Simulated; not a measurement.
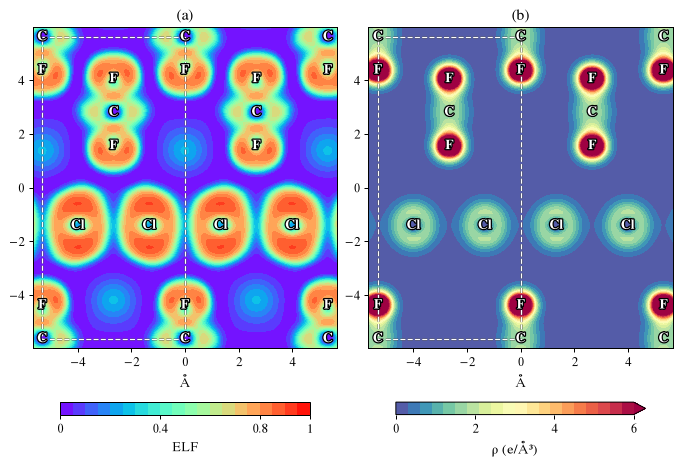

Figure. CCl₂F₂. (a) ELF; (b) valence charge density (pseudo) on the (010) plane of the conventional cell.

Space group I4₁/amd; a cell that goes back to a database of computed crystals (as listed there, or changed since), not necessarily the ambient phase; started from the BaAg2O2-141 prototype, which need not be the ambient phase.

Theory: DFT, r2SCAN+rVV10, plane waves, PAW.

```cif
data_structure
_symmetry_space_group_name_H-M 'P 1'
_symmetry_Int_Tables_number 1
_cell_length_a 5.3209
_cell_length_b 5.3209
_cell_length_c 11.2466
_cell_angle_alpha 90.000
_cell_angle_beta 90.000
_cell_angle_gamma 90.000
_cell_volume 318.42
loop_
_atom_site_label
_atom_site_type_symbol
_atom_site_fract_x
_atom_site_fract_y
_atom_site_fract_z
_atom_site_occupancy
C1 C 0.00000 0.00000 0.50000 1
C2 C 0.50000 0.50000 0.00000 1
C3 C 0.50000 0.00000 0.25000 1
C4 C 0.00000 0.50000 0.75000 1
Cl1 Cl 0.00000 0.25000 0.12500 1
Cl2 Cl 0.50000 0.75000 0.62500 1
Cl3 Cl 0.25000 0.00000 0.87500 1
Cl4 Cl 0.75000 0.50000 0.37500 1
Cl5 Cl 0.25000 0.50000 0.37500 1
Cl6 Cl 0.75000 0.00000 0.87500 1
Cl7 Cl 0.00000 0.75000 0.12500 1
Cl8 Cl 0.50000 0.25000 0.62500 1
F1 F 0.50000 0.00000 0.13909 1
F2 F 0.00000 0.50000 0.63909 1
F3 F 0.00000 0.00000 0.38909 1
F4 F 0.50000 0.50000 0.88909 1
F5 F 0.00000 0.00000 0.61091 1
F6 F 0.50000 0.50000 0.11091 1
F7 F 0.50000 0.00000 0.36091 1
F8 F 0.00000 0.50000 0.86091 1
```

**What do the fields say about this system?**

- Atoms in the plane: C, Cl and F.
- C–F (1.25 Å): the density is about 3 e/Å³ at the midpoint; the ELF peaks at about 0.80 between the atoms (inside overlapping PAW spheres, so only a guide): a shared but strongly polarised pair.
- Cl–Cl (2.66 Å): ρ at the midpoint is about 0.28 e/Å³; the ELF peaks at about 0.80 in the valence shell of Cl, 0.7 Å from its nucleus, and drops to about 0.25 between the two atoms.
- Between the atoms the lowest density in this plane is 0.02 e/Å³.
- The ELF also peaks beside F and Cl, away from the bonds: lone-pair regions.

Run time: the r2SCAN+rVV10 single point behind this (10 atoms in its input) took 26 s (wall time) on 4 threads of Arm Neoverse V2, with a peak memory of 1.6 GiB. Command: `dft run input.yaml --threads 4 --pin off --max-ram 4608MiB --backend cpu --events-out ev --progress --plain --runs-dir out`. The host was shared with other jobs. The program was a development build.
